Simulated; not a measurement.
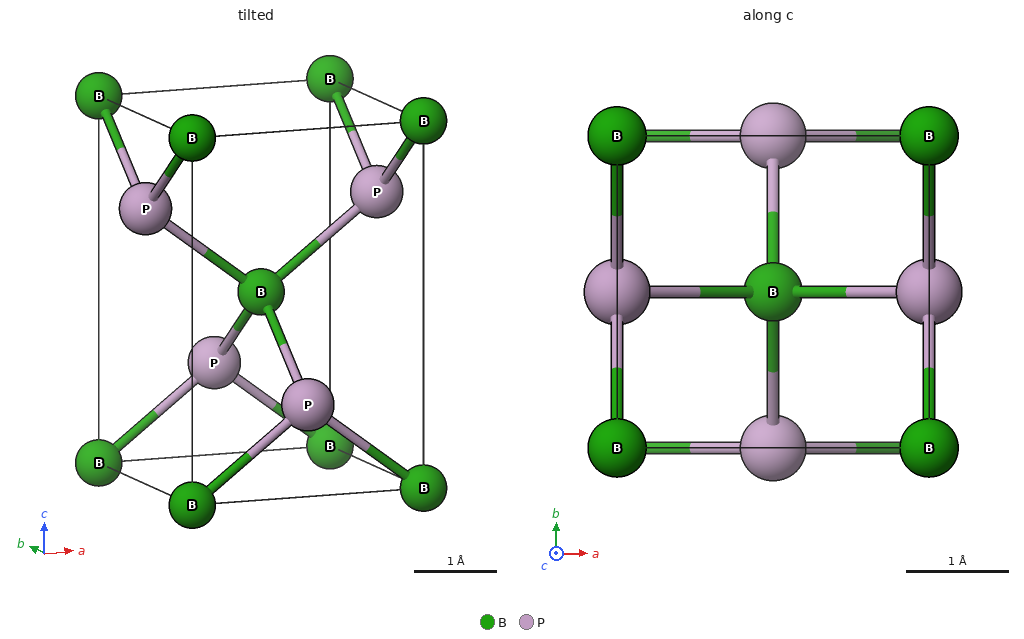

A ball-and-stick picture of a crystal structure, seen slightly off an axis and along the c axis. Atoms at the boundary of the conventional unit cell (the box) are drawn once for each face, edge or corner they touch.

BP, space group I-4m2 (No. 119), a = 3.080 Å, b = 3.080 Å, c = 4.611 Å, α = 90.00°, β = 90.00°, γ = 90.00°. Provenance: a structure type filled with these elements by a generator (whether the compound takes this form wasn't checked). The cell was then strained or its atoms displaced on purpose. An electronic-structure calculation with the program was run on it.

This one geometry was computed with an electronic-structure code (DFT, plane waves, PAW) at three levels of theory: HSE06, r2SCAN and PBE. It was relaxed with r2SCAN and then strained.

Question: Which level gives the highest pressure at this volume, and what does that say about its equilibrium volume?

Answer: Highest: PBE (13.6 GPa), which points to the largest equilibrium volume. Lowest, with the smallest volume: HSE06 (11.1 GPa). Levels within 0.5 GPa of each other can't be told apart.

Question: How does the band gap change with the level of theory?

Answer: PBE: a gap of 0.70 eV, indirect; r2SCAN: a gap of 0.85 eV, indirect; HSE06: a gap of 1.41 eV, indirect.

Question: Collect the results in a table.

Answer:
| level | cutoff (eV) | k-mesh of the run's cell | gap (eV) | pressure (GPa) |
| --- | --- | --- | --- | --- |
| HSE06 | 420 | 6×6×6 | 1.41 | 11.1 |
| r2SCAN | 500 | 10×10×10 | 0.85 | 12.5 |
| PBE | 420 | 10×10×10 | 0.70 | 13.6 |

Gaps are taken on the k-mesh, the band path or extra points of each run.

Wall time of the runs with 2 atoms in the input: PBE single point, 1.4 s on 2 threads; r2SCAN single point, 2.5 s on 2 threads; HSE06 single point, 28 s on one NVIDIA H100 GPU, with 2 threads. They ran on 2 threads of AMD EPYC 7R13 (Zen 3), plus one NVIDIA H100 GPU for one of the runs. The times give a sense of scale, and aren't a controlled comparison. The hosts were shared, so the times are rough. The program was a development build.
